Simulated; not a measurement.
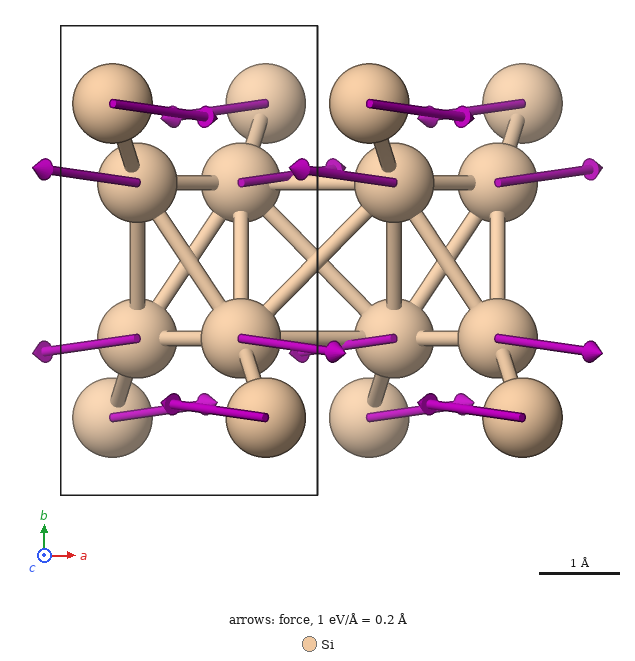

Starting geometry of a crystal of Si (a generated structure, set up in Pnnn) (coarse preliminary run) with the computed forces as purple arrows. Style: ball-and-stick. Shown: the cell of the calculation, repeated 2 × 1 × 1 with one cell outlined, along the c axis.

All numbers below come from DFT PBE, scalar-relativistic, plane waves, PAW.

The input:
```yaml
crystal:
  lattice:
    - [3.23598723, 0.0, 0.0]
    - [0.0, 5.92019804, 0.0]
    - [0.0, 0.0, 6.78146088]
  atoms:
    - { symbol: Si, position: [0.20164199, 0.165622, 0.098997] }
    - { symbol: Si, position: [0.70164199, 0.334378, 0.598997] }
    - { symbol: Si, position: [0.20164199, 0.834378, 0.901003] }
    - { symbol: Si, position: [0.29835801, 0.665622, 0.598997] }
    - { symbol: Si, position: [0.29835801, 0.334378, 0.401003] }
    - { symbol: Si, position: [0.79835801, 0.165622, 0.901003] }
    - { symbol: Si, position: [0.79835801, 0.834378, 0.098997] }
    - { symbol: Si, position: [0.70164199, 0.665622, 0.401003] }
basis:
  ecutwfc: 420
kpoints:
  mp_grid: { grid: [6, 4, 4] }
hamiltonian:
  xc: pbe
scf:
  occupations: { method: gaussian, width: 0.1 }
  lower_state_search: "off"
output:
  forces: true
  stress: true
  eigenvalues: true
relax:
  adjacent_minimum: "off"
  f_tol: 0.04
  max_steps: 70
  cell: { stress_tol: 0.4 }
```

Command:
```bash
dft run input.yaml --threads 1 --pin off --max-ram 2560MiB --backend cpu --events-out ev --progress --plain --runs-dir out
```

**Is this structure relaxed? If not, where do the atoms go?**

It isn't relaxed: the largest force vector, on Si atoms, is 9.91 eV/Å. The final displacements follow the starting forces only in part (cosine between the two patterns 0.71). The largest moves relative to the cell, 0.36 Å, are those of 8 atoms (Si1, Si2, Si3, Si4 and others). Si7 goes along [−3 2 2]. The drawn cell changes as follows: a 3.236 → 3.221 Å (−0.4 %), b 5.920 → 7.154 Å (+20.8 %), c 6.781 → 7.287 Å (+7.4 %); the volume changes by +29.3 %. Near-neighbour distances that change, for instance: Si1–Si6 1.872 → 2.508 Å, Si1–Si3 2.377 → 2.718 Å, Si1–Si7 2.752 → 2.507 Å, Si1–Si6 (another image) 2.352 → 2.508 Å. Among the angles between lasting bonds that change: Si1–Si3–Si4 149.5° → 178.9°, Si4–Si3–Si6 102.4° → 122.1°, Si7–Si3–Si7 99.4° → 79.9°. The space group (tolerance 0.01 Å) goes from Pnnn (No. 48) to Cccm (No. 66). After 8 accepted moves (10 points after the start) the energy has fallen by 1128 meV per atom. The largest force component goes from 7.3 to 0.017 eV/Å. The pressure goes from 47.60 to 0.12 GPa. The line search rejected the trial step at point 7 of the run, counted from 0. At 1 point the geometry stayed and the basis and grid were re-selected for the new cell (energy shift of 5.5 meV per atom at most each time).

Time and hardware: the PBE cell relaxation behind this (8 atoms in its input) took 2.1 min (wall time) on one thread of Arm Neoverse V1, with a peak memory of 0.42 GiB. The host was shared, and the program was a development build.
